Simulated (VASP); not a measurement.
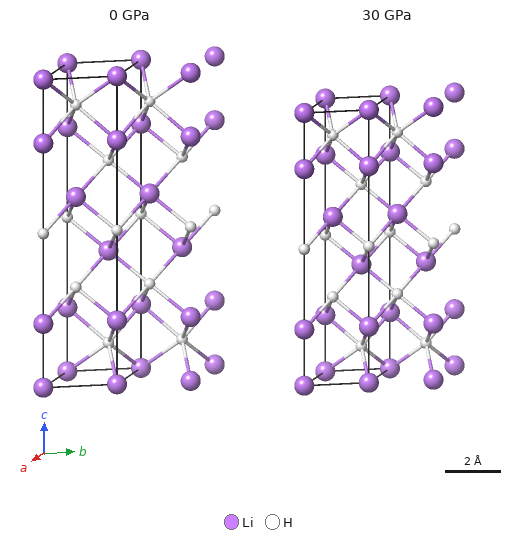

A crystal of LiH (a generated structure, set up in P-3m1), relaxed (cell and atoms) at several target pressures. The picture shows the first and the last member. A ball-and-stick model of the cell of the calculation, repeated 1 × 2 × 1 with one cell outlined, seen slightly off an axis.

Computed with VASP 6.6.1: LDA, VASP PAW LDA potentials, recommended. Set-up: plane-wave cutoff 600 eV; k-point mesh 8 × 8 × 3; occupations fermi-dirac; smearing width 0.05 eV; no spin polarisation.

```csv
pressure (GPa),volume (Å³/atom),a (Å),c (Å)
0,7.476,2.736,11.528
2,7.152,2.696,11.364
5,?,?,?
10,6.237,2.572,10.882
20,5.551,2.472,10.488
30,5.089,2.400,10.205
```

> One row is withheld. What does the calculation give there?

Murnaghan's form V = V₀(1 + B′P/B₀)^(−1/B′), with V₀ = 7.476 Å³ from the row at zero pressure, fits the other rows with B₀ = 41.8 GPa and B′ = 2.97 (largest miss 0.003 Å³). At 5 GPa it gives 7.476 × (1 + 2.97 × 5/41.8)^(−1/2.97) = 6.749 Å³ per atom. The calculation gives 6.746 Å³/atom (a = 2.643 Å, c = 11.147 Å). The estimate is 0.003 Å³/atom too high. From the first member to the last: Li–Li 2.736 → 2.400 Å, Li–Li 2.751 → 2.432 Å, Li–Li 2.389 → 2.102 Å.

The whole series:

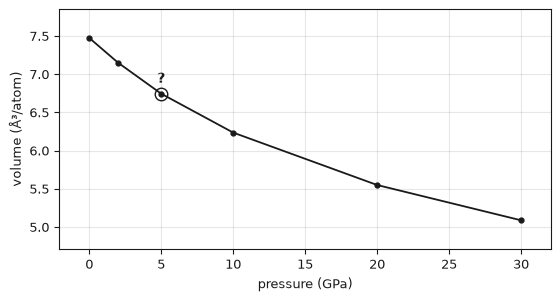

Cost: 6 timed runs behind this (LDA cell relaxation; inputs of 10 atoms) took 2.7 to 6.7 min of wall time each (median 4.2 min), on one MPI rank of Intel Xeon Platinum 8488C (Sapphire Rapids). Launch command: `mpirun -np 1 vasp_std > vasp.out`. The hosts were shared with other jobs, which can slow a run.
